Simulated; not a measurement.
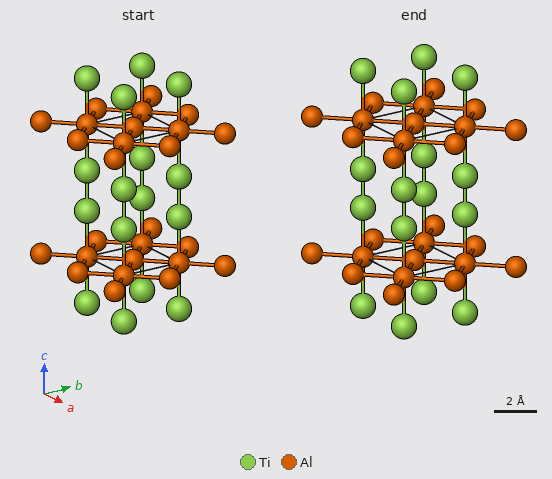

The structure of a crystal of TiAl (a generated structure, set up in Cmmm) (coarse preliminary run) before (left) and after (right) a relaxation, at one scale.

Style: ball-and-stick. Shown: the cell of the calculation, from a free direction.

Method: DFT PBE, scalar-relativistic, plane waves, PAW.

Input file:
```yaml
crystal:
  lattice:
    - [2.26848591, -2.29414538, 0.0]
    - [2.26848591, 2.29414538, 0.0]
    - [0.0, 0.0, 6.8075546]
  atoms:
    - { symbol: Ti, position: [0.0, 0.0, 0.34770575] }
    - { symbol: Ti, position: [0.0, 0.0, 0.65229425] }
    - { symbol: Al, position: [0.5, 0.5, 0.0] }
    - { symbol: Al, position: [0.0, 0.0, 0.0] }
basis:
  ecutwfc: 420
kpoints:
  mp_grid: { grid: [6, 6, 4] }
hamiltonian:
  xc: pbe
scf:
  occupations: { method: gaussian, width: 0.1 }
  lower_state_search: "off"
output:
  forces: true
  stress: true
  eigenvalues: true
relax:
  adjacent_minimum: "off"
  f_tol: 0.04
  max_steps: 70
  cell: { stress_tol: 0.4 }
```

Command:
```bash
dft run input.yaml --threads 1 --pin off --max-ram 2560MiB --backend cpu --events-out ev --progress --plain --runs-dir out
```

Summarise the run.

Answer. The largest moves relative to the cell, 0.077 Å, are those of Ti1 and Ti2. Ti1 goes along +c. Al stays in place. The volume changes by +25.7 %, with a = b 3.226 → 3.558 Å (+10.3 %), c 6.808 → 7.035 Å (+3.3 %), γ 90.6° → 90.0°. Some distances before and after: Al3–Al4 2.268 → 2.516 Å, Al3–Al4 (another image) 2.294 → 2.517 Å, Ti1–Al4 2.367 → 2.523 Å, Ti1–Ti2 2.074 → 1.989 Å. The space group (tolerance 0.01 Å) goes from Cmmm (No. 65) to P4/mmm (No. 123). The energy falls by 244 meV per atom in 6 accepted moves (9 points after the start). The largest force component goes from 0.33 to 0.0027 eV/Å. The pressure goes from 18.51 to 0.04 GPa. The line search rejected the trial step at point 4 of the run, counted from 0. The SCF was repeated twice at an unchanged geometry on a basis and grid sized afresh for the cell, which shifted the energy by 4.7 meV per atom at most.

Timing: the PBE cell relaxation behind this (4 atoms in its input) took 60 s of wall time on one thread of Intel Xeon at 2.7 GHz, with a peak memory of 0.4 GiB. The host was shared, so the time is rough. The program was a development build.
